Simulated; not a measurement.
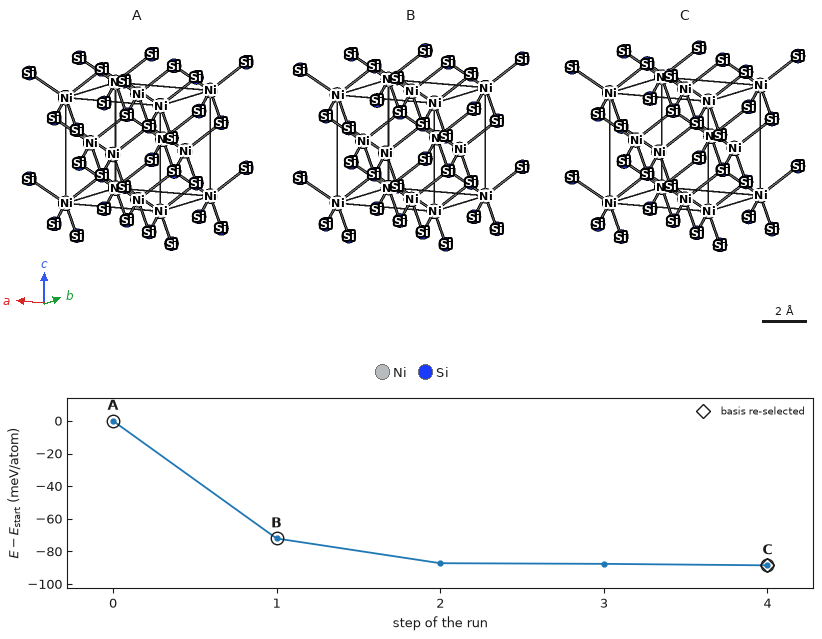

Frames of a relaxation of a crystal of SiNi (built on the zinc blende type) (coarse preliminary run), marked on the history of the run. Style: ball-and-stick. Shown: the conventional cell (4 times the calculation's cell), from a free direction. Lengths and directions refer to the drawn axes.

Theory: DFT PBE, scalar-relativistic, plane waves, PAW. Set-up: plane-wave cutoff 420 eV; k-point mesh 8 × 8 × 8; occupations gaussian; smearing width 0.1 eV; no spin polarisation; cell and atoms relaxed; force threshold 0.05 eV/Å; at most 80 steps.

Describe the path.

Over 3 accepted moves (4 points after the start) the energy falls by 88.5 meV per atom. All forces vanish by symmetry, so only the cell relaxes. Pressure: 15.92 GPa at the start and 0.18 GPa at the end. At 1 point the geometry stayed and the basis and grid were re-selected for the new cell (energy shift of 0.9 meV per atom at most each time). The atoms keep their places relative to the cell (all moves are under 0.005 Å). The drawn cell changes as follows: a = b = c 4.942 → 5.147 Å (+4.2 %); the volume changes by +13.0 %. Among the contacts that change: Ni–Si 2.140 → 2.229 Å. The space group stays F-43m (No. 216). The run took 9 s on 1 thread of Arm Neoverse V1 (shared host), peak memory 0.3 GiB. Energy changes below include the shifts from bases selected anew. From step 0 to 1: volume +7.2 %, energy −72.0 meV per atom. From step 1 to 4: volume +5.4 %, energy −16.5 meV per atom.

```
step  E − E(0), meV/atom  pressure, GPa  volume, Å³/atom                      note
   0                0.00          15.92           15.084                          
   1              -72.04           5.98           16.170                          
   2              -87.20           0.92           16.902                          
   3              -87.60           0.07           17.042                          
   4              -88.51           0.18           17.042  same geometry, new basis
```
